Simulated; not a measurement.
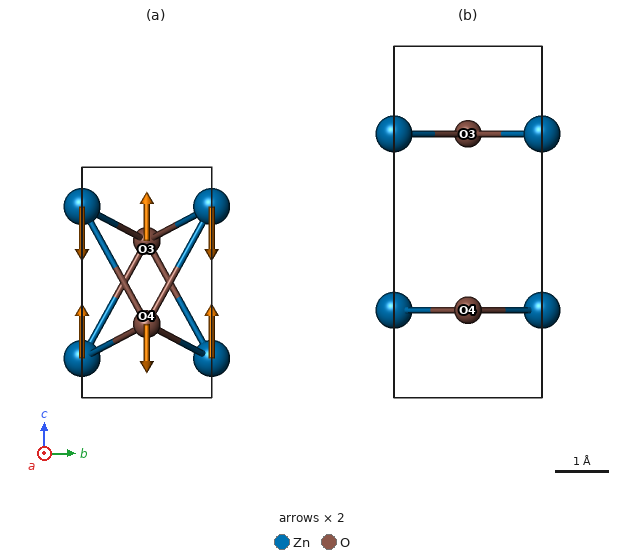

The structure of crystalline ZnO (a generated structure, set up in Pmma) (coarse preliminary run) before (left) and after (right) a relaxation, at one scale. The orange arrows give the displacements (the part carried along by the change of the cell is left out), magnified 2 times.

A ball-and-stick model of the cell of the calculation, seen along the a axis.

All numbers below come from DFT PBE, scalar-relativistic, plane waves, PAW. Set-up: plane-wave cutoff 420 eV; k-point mesh 4 × 8 × 4; occupations gaussian; smearing width 0.1 eV; no spin polarisation; cell and atoms relaxed; force threshold 0.04 eV/Å; at most 70 steps.

Q: Summarise the run.

A: The largest moves relative to the cell, 0.53 Å, are those of Zn atoms. Largest moves by element: Zn 0.53 Å, O 0.47 Å. Cell: a 4.063 → 2.877 Å (−29.2 %), b 2.481 → 2.833 Å (+14.2 %), c 4.414 → 6.728 Å (+52.4 %). Volume +23.2 %. Among the contacts that change: O–Zn 2.494 → 3.638 Å, O–Zn 2.570 → 3.662 Å, O–Zn 2.470 → 2.019 Å. The space group, which depends on the tolerance, stays Pmma (No. 51). The energy falls by 977 meV per atom in 19 accepted moves (24 points after the start). The largest force component goes from 2.2 to 0.0033 eV/Å. Pressure: −7.66 GPa at the start and 0.05 GPa at the end. The SCF was repeated 5 times at an unchanged geometry on a basis and grid sized afresh for the cell, which shifted the energy by 44.0 meV per atom at most.

Limits of the set-up: the k-point mesh may be coarse for a cell with partly filled bands.

The PBE cell relaxation behind this (4 atoms in its input) took 58 s of wall time on one thread of Intel Xeon Platinum 8488C (Sapphire Rapids), with a peak memory of 0.49 GiB. Command: `dft run input.yaml --threads 1 --pin off --max-ram 2048MiB --backend cpu --events-out ev --progress --plain --runs-dir out`. The host was shared with other jobs. The program was a development build.
